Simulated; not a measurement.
# Be: what the fields show

Input file:

```
crystal:
  lattice:
    - [2.0981979409, 0.0, 0.0]
    - [0.0, 3.3921860754, 0.0]
    - [0.0, 0.0, 4.1730290104]
  atoms:
    - { symbol: Be, position: [0.5, 0.5, 0.2470144523] }
    - { symbol: Be, position: [0.5, 0.5, 0.7529855477] }
    - { symbol: Be, position: [0.0, 0.0, 0.0] }
basis:
  ecutwfc: 420
kpoints:
  mp_grid: { grid: [22, 14, 12] }
hamiltonian:
  xc: pbe
scf:
  occupations: { method: gaussian, width: 0.1 }
output:
  forces: true
  stress: true
  eigenvalues: true
  write_density: true
  write_potential: true
  elf: true
  volumetric_format: npy
relax:
  adjacent_minimum: "off"
  f_tol: 0.01
  max_steps: 80
  cell: { stress_tol: 0.05 }
```

Run with:

```sh
dft run input.yaml --threads 1 --pin off --max-ram 2560MiB --backend cpu --events-out ev --progress --plain --runs-dir out
```

Below, planes, directions and counts refer to the conventional cell (a = 2.10 Å, b = 3.38 Å, c = 4.17 Å, α = 90.00°, β = 90.00°, γ = 90.00°).

The fields are those of the run's last geometry, not of the input's.

Space group Pmmm; a structure generated by program, which may or may not match a known phase.

Level of theory: DFT PBE, scalar-relativistic, plane waves, PAW.

The density is the valence pseudo-density of a PAW calculation; it isn't the true density close to the nuclei.

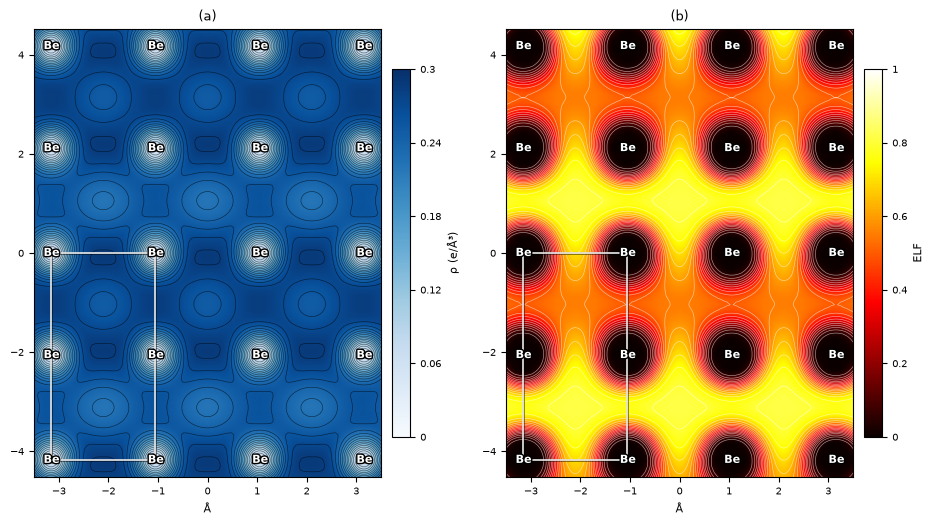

Figure 1. (a) valence electron density; (b) electron localisation function on the (010) plane of the conventional cell.

Interpret the plot.

Atoms in the plane: Be.
Be–Be (2.06 Å): the density is about 0.28 e/Å³ at the midpoint; the ELF reaches about 0.50 near the midpoint.
Be–Be (2.10 Å): the density is about 0.29 e/Å³ at the midpoint; the ELF peaks at about 0.70 between the atoms.
Between the atoms the lowest density in this plane is 0.22 e/Å³.
The ELF has a maximum of about 0.80 in the space between the atoms, 1.5 Å from four Be atoms, on no atom or two-centre bond.

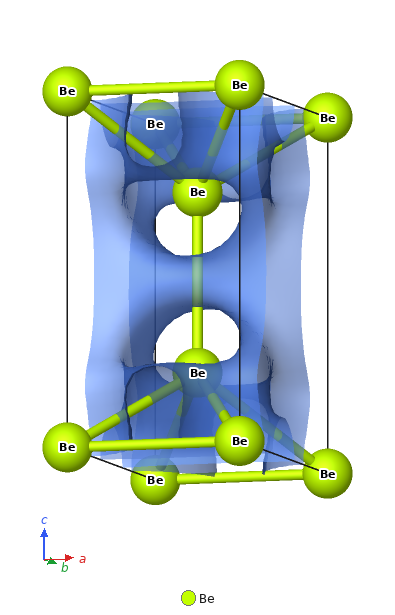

Figure 2. Isosurface of the ELF at 0.6 (blue), seen at an oblique angle. Only the valence region is drawn (cores and ρ < 0.01 e/Å³ removed). Sticks mark near contacts.

Identify the bonds, lone pairs and shells in this picture.

The ELF exceeds this value in one network that runs through the whole crystal, counted in one cell of 3 atoms. Regions shared between cells count once. There are no localised bonds or lone pairs at this value.

Does the calculation give a band gap?

It has no gap at the Fermi level in this calculation.

The PBE cell relaxation behind this (3 atoms in its input) took 92 s of wall time on one thread of Arm Neoverse N1, with a peak memory of 0.47 GiB. The host was shared, so the time is rough. The program was a development build.
